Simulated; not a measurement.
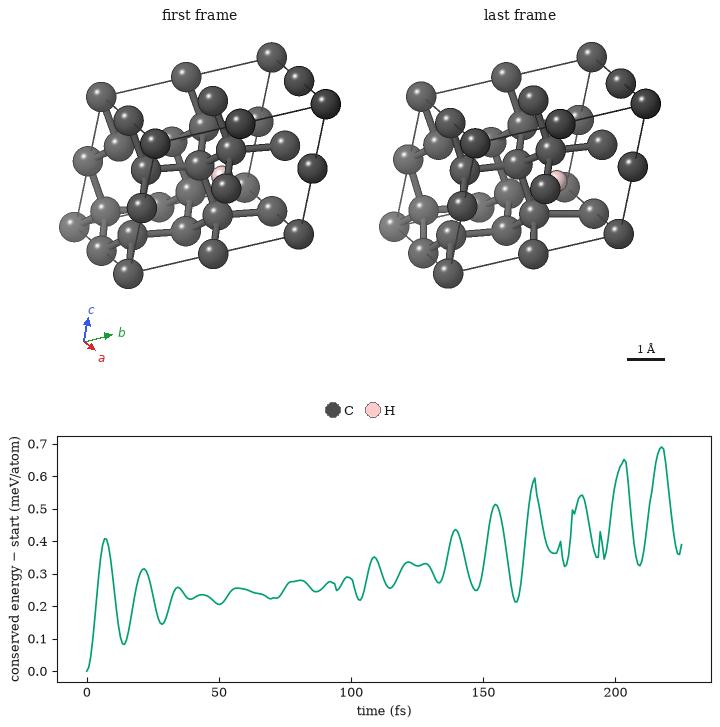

A Born-Oppenheimer molecular dynamics run of C with an interstitial H (17 atoms in the cell), 225 fs long. The picture is a ball-and-stick view of the reduced simulation cell, seen slightly off an axis. Bonds to atoms that aren't drawn are left out. Lengths and directions refer to the drawn axes.

All numbers below come from DFT LDA, scalar-relativistic, plane waves, PAW. Run with plane-wave cutoff 420 eV; k-point mesh 2 × 2 × 2; Fermi-Dirac smearing 0.02 eV; spin collinear; Nosé-Hoover thermostat (NVT); set temperature 600 K; time step 0.75 fs; thermostat time 100.0 fs.

Input file:
```yaml
crystal:
  lattice:
    - [0.0, 3.57, 3.57]
    - [3.57, 0.0, 3.57]
    - [3.57, 3.57, 0.0]
  atoms:
    - { symbol: C, position: [0.00093022, -0.0075158, 0.00026826] }
    - { symbol: C, position: [0.12874906, 0.11484369, 0.12809374] }
    - { symbol: C, position: [0.00092643, -0.00751214, 0.50609778] }
    - { symbol: C, position: [0.1276131, 0.11498466, 0.62859103] }
    - { symbol: C, position: [0.00384739, 0.48956502, 0.00318155], spin: 0.07 }
    - { symbol: C, position: [0.12875816, 0.61447819, 0.12809567] }
    - { symbol: C, position: [0.0009467, 0.4866644, 0.50608315] }
    - { symbol: C, position: [0.12875863, 0.61448133, 0.62844185] }
    - { symbol: C, position: [0.5067527, -0.00752054, 0.0002722] }
    - { symbol: C, position: [0.62925339, 0.11497952, 0.1269507] }
    - { symbol: C, position: [0.50384509, -0.01043587, 0.50318429] }
    - { symbol: C, position: [0.62925113, 0.11498118, 0.62859395] }
    - { symbol: C, position: [0.50674948, 0.48665935, 0.00028147] }
    - { symbol: C, position: [0.62910962, 0.6144744, 0.12809697] }
    - { symbol: C, position: [0.50674876, 0.48666027, 0.50608638] }
    - { symbol: C, position: [0.62925851, 0.61333776, 0.62858946] }
    - { symbol: H, position: [0.25377292, 0.73977637, 0.25311515], spin: 0.26 }
magnetization:
  spin_polarized: true
basis:
  ecutwfc: 420.0
kpoints:
  mp_grid: { grid: [2, 2, 2] }
hamiltonian:
  xc: lda
scf:
  occupations: { method: fermi_dirac, width: 0.02 }
  lower_state_search: "off"
md:
  timestep: 0.75
  n_steps: 300
  ensemble: nvt_nose_hoover
  temperature: 600.0
  initial_velocities: maxwell_boltzmann
  seed: 184944
  nose_hoover: { tau: 100.0, chain_length: 1 }
```

Launched with:
```bash
dft run input.yaml --threads 1 --pin off --max-ram 3072MiB --backend cpu --events-out ev --progress --plain --runs-dir out
```

Q: How well is the energy conserved, and can the run be trusted?

A: The conserved quantity stays between 0 and 0.69 meV per atom of its start. A straight-line fit has a slope that amounts to +0.33 meV per atom over 225 fs (0.6 % of the mean kinetic energy), and the ripple about it is 0.4 % of the kinetic energy's fluctuation. With a drift under 2 % and a ripple under 7 %, the integration is accurate. The mean temperature in the second half is 563 K (standard deviation 167 K). The potential energy still changes at the end, so equilibrium isn't shown. The potential energy in the second half lies on average 70.4 meV per atom above the first frame.

Limits of the set-up: the k-point mesh may be coarse for a cell with partly filled bands; the periodic images lie only 5.0 Å apart, so the values are limited by the cell's size.

The LDA dynamics run behind this (17 atoms in its input) took 22 min on one thread of Arm Neoverse V1, with a peak memory of 0.48 GiB. The host was shared, so the time is rough. The program was a development build.
